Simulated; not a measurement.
System: BeSe, space group P6_3/mmc (No. 194) (cell built by us, not taken from a database).

Input of the run:
```
crystal:
  lattice:
    - [3.6792150668, 0.0, 0.0]
    - [-1.8396075334, 3.1862937138, 0.0]
    - [0.0, 0.0, 6.5305217847]
  atoms:
    - { symbol: Be, position: [0.3333333333, 0.6666666667, 0.25] }
    - { symbol: Be, position: [0.6666666667, 0.3333333333, 0.75] }
    - { symbol: Se, position: [0.6666666667, 0.3333333333, 0.25] }
    - { symbol: Se, position: [0.3333333333, 0.6666666667, 0.75] }
kpoints:
  mp_grid: { grid: [6, 6, 4] }
hamiltonian:
  xc: pbesol
scf:
  occupations: { method: fixed }
phonons:
  method: dfpt
  dielectric: true
  qpoints: [[0, 0, 0]]
  rigid_motions: translations
```

How it was computed, with an electronic-structure code: Born effective charges by linear response at the zone centre, in units of the proton charge, Cartesian axes of the given cell; DFT, PBEsol, plane waves, PAW. Level: PBEsol, no spin polarisation.

- periodic directions: 3
- potentials: PAW
- wave cutoff: 420 eV
- k mesh: 6×6×4

What does the calculation give for the mean Born effective charge of each atom? The cases: Be 1; Be 2; Se 1; Se 2.

All are equal in size, 1.85 e, and the charges add up to 0.00 e. Be 1, Be 2, Se 1 and Se 2 are equally anisotropic; for Be 1: its diagonal components run from 1.68 to 1.94 e.

| atom | mean Born effective charge (e) | Born charge xx (e) | Born charge zz (e) |
| --- | --- | --- | --- |
| Be 1 | 1.853 | 1.938 | 1.683 |
| Be 2 | 1.853 | 1.938 | 1.683 |
| Se 1 | −1.853 | −1.938 | −1.683 |
| Se 2 | −1.853 | −1.938 | −1.683 |

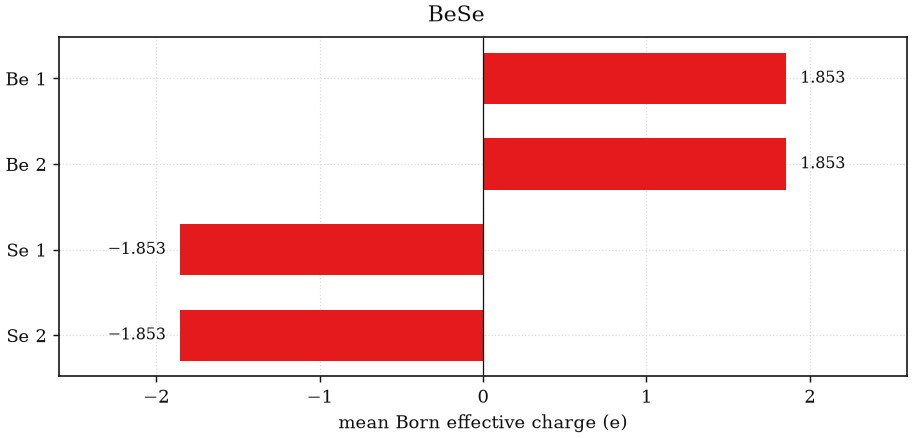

Limits of the calculation: response not fully shown to be converged on the k mesh.

The PBEsol phonon run behind this took 2.9 min on 2 threads (processor not recorded). The program was a development build.
